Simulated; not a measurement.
## Single-point calculation of B

B (2 atoms in the cell), computed with DFT, PBE, norm-conserving pseudopotentials, the program's default files, scalar-relativistic, no spin polarisation.

It belongs to a series of runs on one base structure; here: volume scaled by 1, norm-conserving files. Figures and captions count atoms from 1; the log counts them from 0 in places.

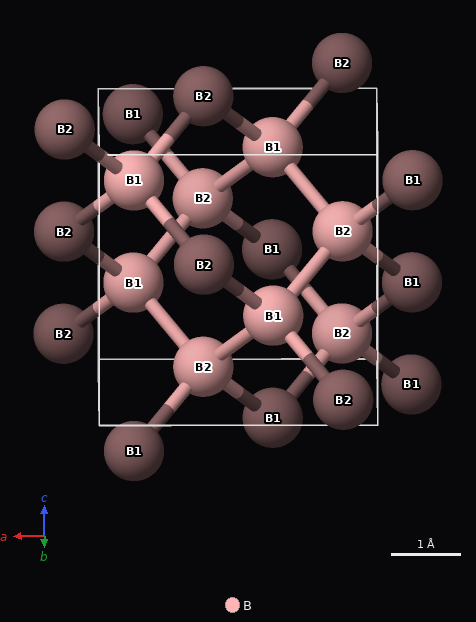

The structure as given in the input (ball-and-stick view of the cell 4 times as large as that of the calculation, set on its symmetry axes, seen at an oblique angle; neighbours outside the cell are drawn fainter; atoms are numbered from 1 in the order of the input).

Input file
```yaml
crystal:
  lattice:
    - [0.0, 2.0255472738, 2.0255472738]
    - [2.0255472738, 0.0, 2.0255472738]
    - [2.0255472738, 2.0255472738, 0.0]
  atoms:
    - { symbol: B, position: [-0.125, -0.125, -0.125] }
    - { symbol: B, position: [0.125, 0.125, 0.125] }
kpoints:
  mp_grid: { grid: [18, 18, 18] }
scf:
  occupations: { method: fermi_dirac, width: 0.05 }
hamiltonian:
  xc: pbe
  pseudopotentials: { kind: nc }
output:
  forces: true
  stress: true
  eigenvalues: true
```

Command:
```bash
dft run input.yaml --threads 1 --pin off --max-ram 2048MiB --backend cpu --events-out ev --progress --plain --runs-dir out
```

Output
```
Engine: dft, x86_64-unknown-linux-gnu
Pseudopotentials: kind: nc
Pseudopotential: B, nc, valence charge 3, recommended cutoff 1116 eV (normal), B.nc.paw
Functional definition: PBE
  parameter kappa = 0.804
  parameter beta = 0.06672455060314922
  exchange = pbe_x(kappa = kappa, mu = beta*pi^2/3)
  correlation = pbe_c(beta = beta)
Crystal: 2 atoms, lattice volume = 16.621 Å³
Basis set: ecut = 1116 eV, 1411 PW (Γ), exchange–correlation on 64×64×64 points (8 copies of the dense FFT grid, shifted against one another)
Bands: 7, of which v1, the nominal top of the filled ones, is band 3 counted from 1 (2 counted from 0)
Symmetry: 48 space group operations
Space group: Fd-3m (ITA 227), of the structure as read, at distance tolerance 2.6e-5 Å
k-points: 195 of 5832
Non-local potential: B, projectors of the file, l = 0: 2, l = 1: 2
Initial density: superposition of atomic densities (chi_scale 0.1, normalization cell)
Initial wavefunctions: pseudopotential atomic-orbital guess
Functional: x = pbe(κ = 0.804, μ = 0.2195149727645171), c = pbe(β = 0.06672455060314922)
SCF iter   1: F=—  HF=-160.348142 eV  |F-HF|=—  |Δ(HF+E_count)|=         —  Δρ=5.52e-2  dr2=4.90e-1  ethr=3.10e-3  ⟨swp⟩=5.7  Hψ=11932  notcnv=0
preconditioner: auto → none  [metal: Δε(μ)=0.003 eV  Ē_g=13.546 eV  σ=0.050 eV  W_gap=0.01  n_scr=0 (ndim 8)  ℏωp=22.3 eV  f_vac=0.000  D(μ)=1.08/eV (n_scr^D=14)]
SCF iter   2: F=—  HF=-160.201778 eV  |F-HF|=—  |Δ(HF+E_count)|=   1.46e-1  Δρ=2.24e-2  dr2=7.45e-2  ethr=3.10e-3  ⟨swp⟩=2.0  Hψ=3655  notcnv=0  defer=42
SCF iter   3: F=—  HF=-160.182597 eV  |F-HF|=—  |Δ(HF+E_count)|=   1.92e-2  Δρ=1.96e-3  dr2=2.34e-4  ethr=1.24e-3  ⟨swp⟩=3.2  Hψ=2672  notcnv=0  defer=42
SCF iter   4: F=—  HF=-160.182750 eV  |F-HF|=—  |Δ(HF+E_count)|=   1.53e-4  Δρ=1.11e-4  dr2=1.70e-6  ethr=3.89e-6  ⟨swp⟩=2.1  Hψ=1888  notcnv=0  defer=42
SCF iter   5: F=—  HF=-160.182750 eV  |F-HF|=—  |Δ(HF+E_count)|=   1.57e-7  Δρ=6.68e-6  dr2=5.29e-9  ethr=1.67e-9  ⟨swp⟩=8.0  Hψ=8454  notcnv=0
SCF iter   6: F=-160.182750 eV  HF=-160.182750 eV  |F-HF|=2.84e-13  |Δ(HF+E_count)|=   1.43e-9  Δρ=5.91e-7  dr2=4.74e-11  ethr=8.82e-11  ⟨swp⟩=1.8  Hψ=4165  notcnv=0
SCF 1 converged in 6 iterations: F = -160.182750 eV  dr2 = 4.74e-11
SCF converged after 6 iterations
Free energy (F): -160.182750 eV
Harris-Foulkes:  -160.182750 eV  (|F-HF|=2.84e-13)
Internal energy: -160.174531 eV  (E = F + TS)
E sigma→0 (E₀):  -160.178641 eV
Entropy (-TS):   -0.008219 eV (-4.109 meV/atom)
Fermi energy:    6.510530 eV
--- Per-component energies (eV) ---
  E_band       = 10.965680
  E_kinetic    = 103.299614
  E_local      = -42.986480  (includes V_loc(G=0)·N_el)
  E_nonlocal   = 10.425161
  E_hartree    = 8.171462
  E_xc         = -66.757568
  E_vxc        = -76.115505  (∫ρ·V_xc dr)
  E_ewald      = -172.326721
  E_smearing   = -0.008219  (= −TS)
  E_closure    = 0.000000  (closes the sum)
  Σ components = -160.182750   (vs F -160.182750, Δ=0.00e0)
--- Forces (eV/Å), atoms counted from 1 ---
  atom   1  B      0.00000000    -0.00000000    -0.00000000
  atom   2  B      0.00000000     0.00000000     0.00000000
  max |Σ_I F_I| component: 1.11e-16 eV/Å
--- Stress (GPa, compression-positive) ---
       -0.056550       0.000000       0.000000
       -0.000000      -0.056550       0.000000
        0.000000       0.000000      -0.056550
  P = ⅓ Tr σ = -0.0565 GPa (-0.565 kbar)
--- Band table (eV; the first three rows and the last of 195) ---
  k-point 0: bands = ["-6.3705", "10.5370", "10.5370", "10.5370", "14.6909", "14.6909", "14.6909"]
  k-point 1: bands = ["-6.3035", "10.0332", "10.4024", "10.4024", "14.8672", "14.8672", "15.0394"]
  k-point 2: bands = ["-6.1030", "8.8682", "10.0681", "10.0681", "15.3094", "15.3094", "15.7531"]
  k-point 194: bands = ["1.3311", "1.3311", "3.4323", "3.4323", "17.9100", "17.9100", "21.1702"]
```

Summary

| quantity | value |
| --- | --- |
| outcome | converged |
| space group (tolerance 0.01 Å) | Fd-3m (227) |
| electrons treated | 6 |
| free energy | −160.1828 eV |
| Fermi energy | 6.511 eV |
| pressure | −0.06 GPa |
| largest force (length of the vector) | under 0.001 eV/Å |
| hardware | 1 thread of Intel Xeon (Sapphire Rapids), 64 GiB of memory available, shared host |
| wall time | 3.3 s |
| peak memory | 0.34 GiB |
